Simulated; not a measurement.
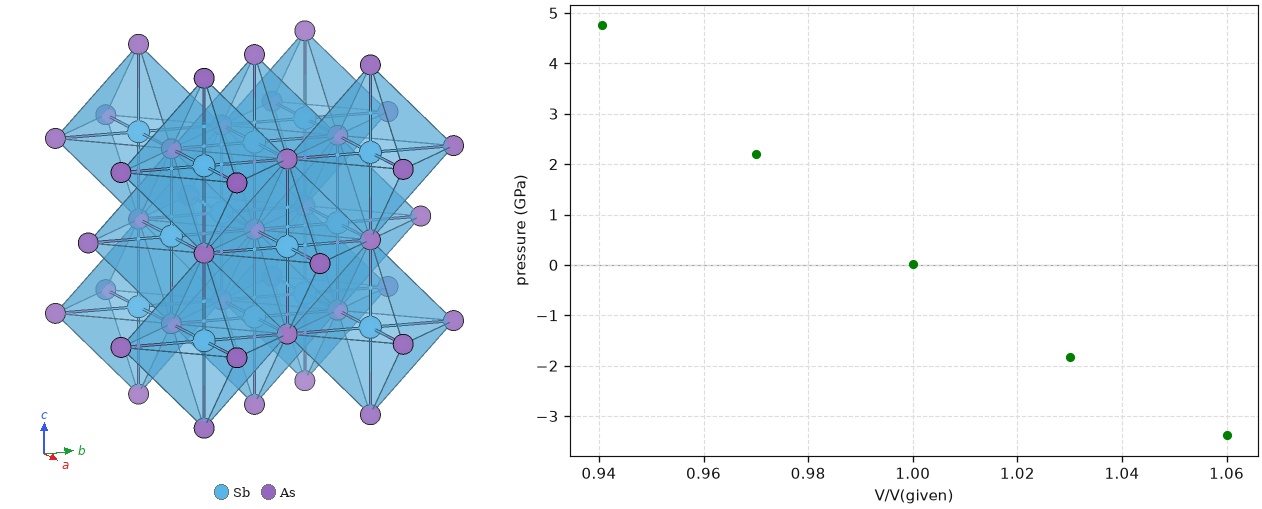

The figure shows the pressure against V/V(given) for SbAs, space group Fm-3m (No. 225) (cell built by us, not taken from a database). The conventional cell is drawn beside the plot.

Structure:
```
CELL_PARAMETERS angstrom
0.00000 2.92381 2.92381
2.92381 0.00000 2.92381
2.92381 2.92381 0.00000
ATOMIC_POSITIONS crystal
Sb 0.00000 0.00000 0.00000
As 0.50000 0.50000 0.50000
```

Computed with an electronic-structure code: periodic Kohn-Sham DFT of a crystal at fixed atoms, scaled to the stated factor times the given cell; pressure positive in compression. Level: PBE.

```csv
setting,value
method,frozen-core PAW
relativity,scalar
k mesh,11×11×11
occupations,Fermi–Dirac
smearing width,0.05 eV
wave cutoff,420 eV
PAW set,soft_2
```

V(given) is 24.99 Å³/atom.

Q: Read off the course of the pressure.

A: It falls from 4.762 GPa at V/V(given) 0.941 to −3.376 GPa at 1.060, and changes sign near 1.000.

Q: What does the calculation give for the volume at zero pressure from a fit of the pressures?

A: 25 Å³/atom.

Keep in mind: no spin-orbit coupling on heavy atoms.

The computed values:

```tsv
V/V(given)	pressure (GPa)
0.941	4.762
0.970	2.203
1.000	0.014
1.030	-1.824
1.060	-3.376
```

Timing: 5 timed runs behind this (inputs of 2 atoms) needed 4.1 to 13 s of wall time each (median 4.3 s), on one thread (processor not recorded). The program was a development build.
